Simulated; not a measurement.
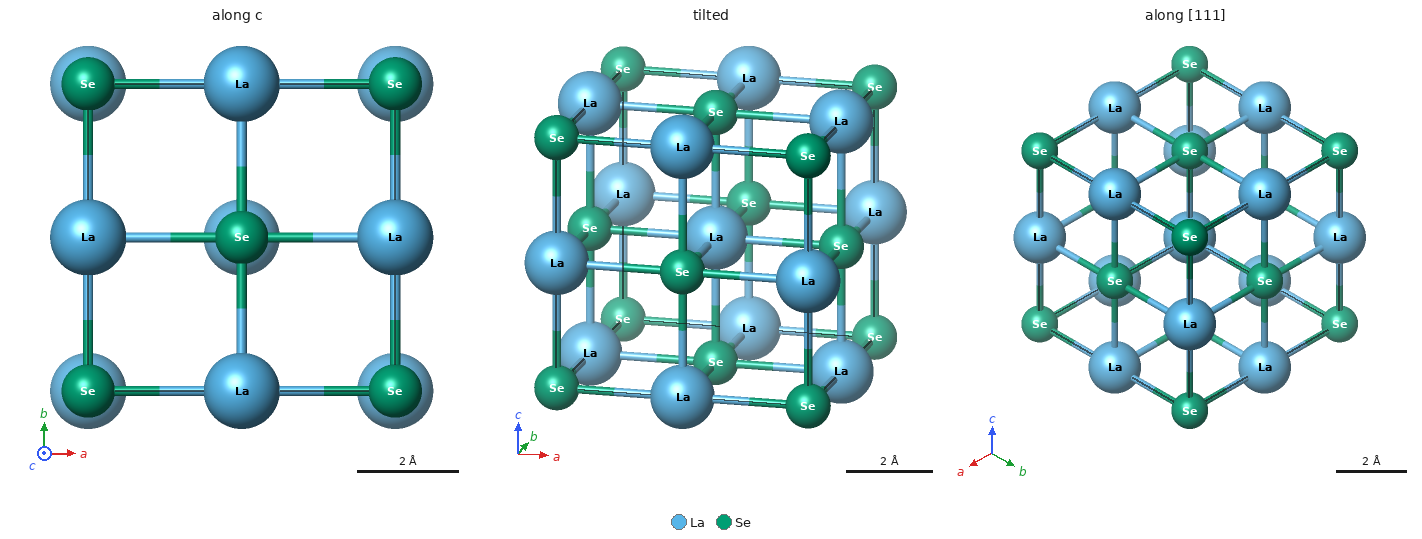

View along the c axis, slightly off an axis and along [111], drawn as a ball-and-stick model. The conventional unit cell is outlined; an atom on or near a face, edge or corner is repeated at each equivalent position.

Bonding distances used: La–Se up to 3.85 Å (cut-off distances).

What ratio of elements does the structure have?

LaSe. The cell holds 4 La, 4 Se, counting shared atoms by their share.

To which lattice type does it belong?

Face-centred cubic.

Which known structure type is this?

Rock salt (NaCl type).

What is La bonded to?

Six Se in an octahedral arrangement at about 3.1 Å.

Describe the bonded network.

The bonds build a three-dimensional framework.

The initial geometry was a structure type known for this compound. The cell was then strained or its atoms displaced on purpose. An electronic-structure calculation with the program was run on it.

The HSE06 single point behind this (2 atoms in its input) took 19 s on 4 threads of Intel Xeon Platinum 8488C (Sapphire Rapids), with a peak memory of 2 GiB. The host was shared, so the time is rough. The program was a development build.
